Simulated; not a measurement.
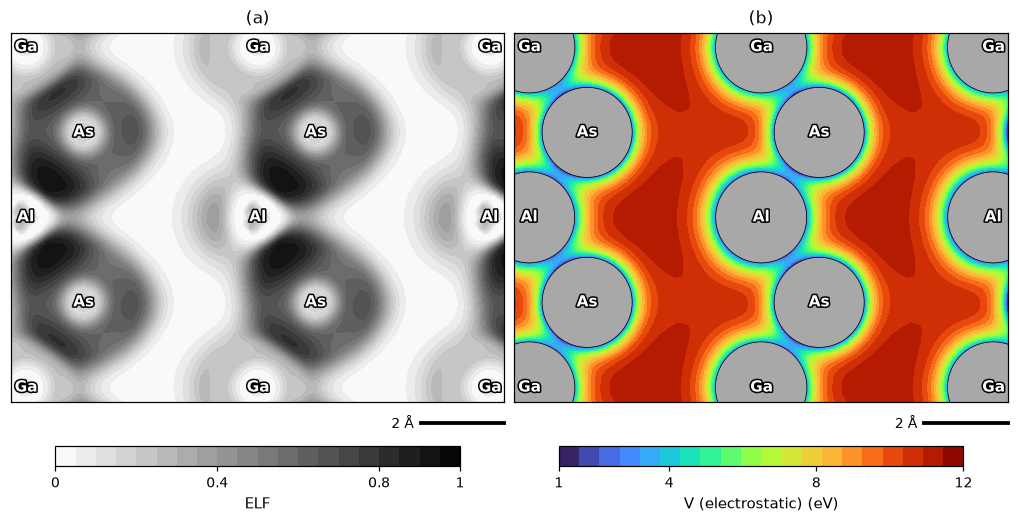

AlGaAs2. (a) ELF; (b) electrostatic potential (local pseudopotential plus Hartree) felt by an electron on the (011) plane of the conventional cell. Grey discs cover the atomic cores in the potential map.

Space group C222; started from the ordered alloy on zincblende lattice prototype, which need not be the ambient phase; changed on purpose from its base cell (shear xy strain +5.0%).

These are results of an electronic-structure code, DFT, HSE06, plane waves, PAW, not measurements.

Core electrons are frozen (PAW), and the valence fields are smoothed inside the atomic spheres.

The calculation's input:

```
crystal:
  lattice:
    - [4.0155116271, 0.1007893418, 0.0]
    - [0.1007893418, 4.0155116271, 0.0]
    - [0.0, 0.0, 5.662303393]
  atoms:
    - { symbol: Al, position: [0.0, 0.0, 0.0] }
    - { symbol: As, position: [0.0, 0.5, 0.2492713591] }
    - { symbol: Ga, position: [0.5, 0.5, 0.5] }
    - { symbol: As, position: [0.5, 0.0, 0.7507286409] }
kpoints:
  mp_grid: { grid: [4, 4, 4] }
  band_path:
    path:
      - [0.0, 0.0, 0.0]
      - [0.0, 0.5, 0.0]
      - [0.5, 0.5, 0.0]
      - [0.0, 0.0, 0.5]
      - [0.0, 0.5, 0.5]
      - [0.5, 0.5, 0.5]
    npoints: 1
hamiltonian:
  xc: hse06
scf:
  occupations: { method: fixed }
  n_extra_bands: 5
output:
  forces: true
  stress: true
  eigenvalues: true
  write_density: true
  write_potential: true
  elf: true
  volumetric_format: npy
```

Command:

```sh
dft run input.yaml --threads 4 --pin off --max-ram 3686MiB --backend cpu --events-out ev --progress --plain --runs-dir out
```

Below, planes, directions and counts refer to the conventional cell (a = 5.54 Å, b = 5.82 Å, c = 5.66 Å, α = 90.00°, β = 90.00°, γ = 90.00°).

Question: Describe what can be read from this map.

Answer: Atoms in the plane: Al, As and Ga. Al–As (2.45 Å): the ELF peaks at about 0.95 between the atoms: localised, covalent bonding. Ga–As (2.46 Å): the ELF peaks at about 0.80 between the atoms (localised, covalent bonding). Outside the cores the potential energy rises away from the atoms and is highest about 2.5 Å from the nearest atoms; its zero is arbitrary.

Question: Metal or insulator at this level of theory?

Answer: It is gapped, with a Kohn–Sham gap of 1.7 eV at the computed k-points, an upper bound to the gap of this method.

Run time: the HSE06 single point behind this (4 atoms in its input) took 1.7 min of wall time on 4 threads of Arm Neoverse N1. The host was shared, so the time is rough. The program was a development build.
